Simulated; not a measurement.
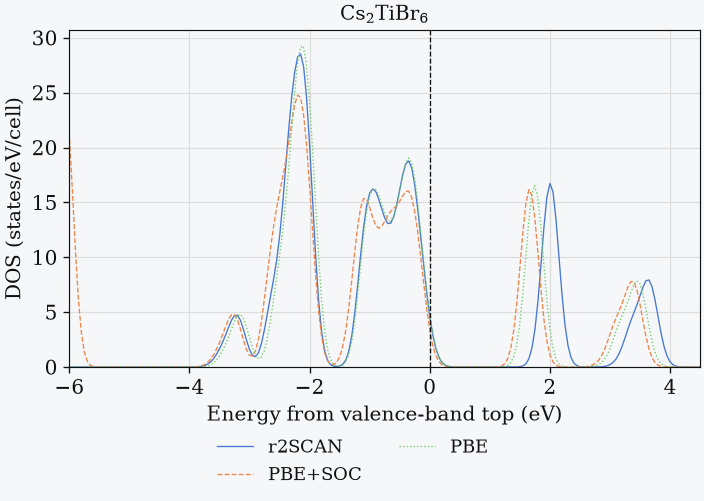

Total densities of states of Cs₂TiBr₆, space group Fm-3m, 9 atoms in the cell, by three methods on the same cell. The curves are built from the levels of the k mesh with Gaussians 0.3 eV wide, which also blur the band edges. Each is counted from its own valence-band top.

### What changes from one method to the other?

r2SCAN gives a gap of 1.85 eV, PBE+SOC gives a gap of 1.49 eV and PBE gives a gap of 1.58 eV.

Settings. r2SCAN: DFT, r2SCAN, plane waves, PAW, no spin polarisation, 4×4×4 k mesh, 500 eV cutoff. PBE+SOC: DFT, PBE with spin-orbit coupling, plane waves, PAW, 4×4×4 k mesh, 420 eV cutoff. PBE: DFT, PBE, plane waves, PAW, no spin polarisation, 4×4×4 k mesh, 420 eV cutoff, Fermi-Dirac smearing of 0.02 eV.

Run times: 3 timed runs behind this (inputs of 9 atoms) needed 7.5 to 41 s of wall time each, on 4 threads of Arm Neoverse V1. The hosts were shared with other jobs. The program was a development build.
